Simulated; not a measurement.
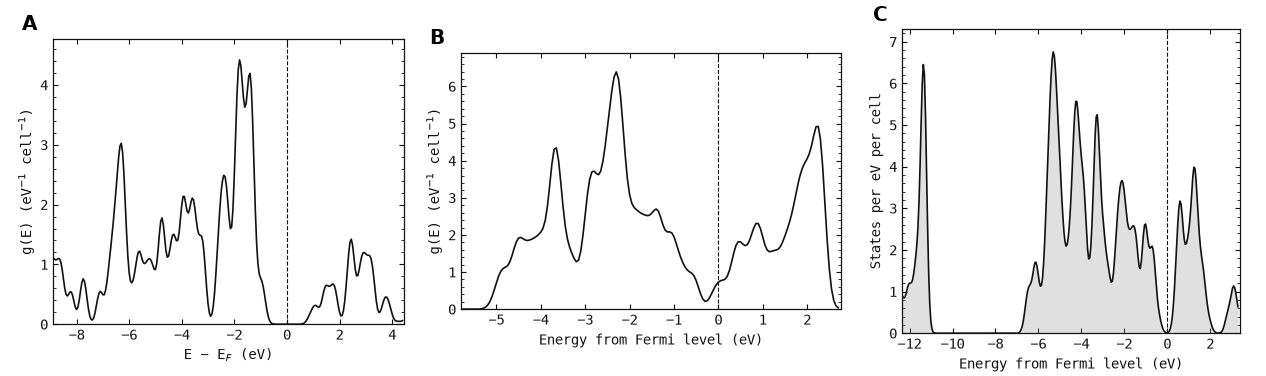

Three computed total densities of states (energies from the Fermi level, put mid-gap where there is a gap; curves built from the levels of the k mesh are broadened by Gaussians of 0.3 to 0.4 eV).

> Match each plot to its system.
1. HfTe2 (slab), 3 atoms in the cell, 1T monolayer type; PBE+SOC, the program
2. SiS2 (slab), 3 atoms in the cell, 1T monolayer type; r2SCAN, the program
3. Te2Pt (slab), 3 atoms in the cell, 1T monolayer type; PBE, the program

A is 2 (SiS2: gap 1.8 eV, 3 atoms in the cell); B is 1 (HfTe2: metal, 3 atoms in the cell); C is 3 (Te2Pt: gap 0.7 eV, 3 atoms in the cell).

Cost: 3 timed runs behind this (inputs of 3 atoms) took 7 to 37 s of wall time each, on 2 threads of AMD EPYC 7R13 (Zen 3), plus one NVIDIA H100 GPU for one of the runs. The hosts were shared with other jobs. The program was a development build.
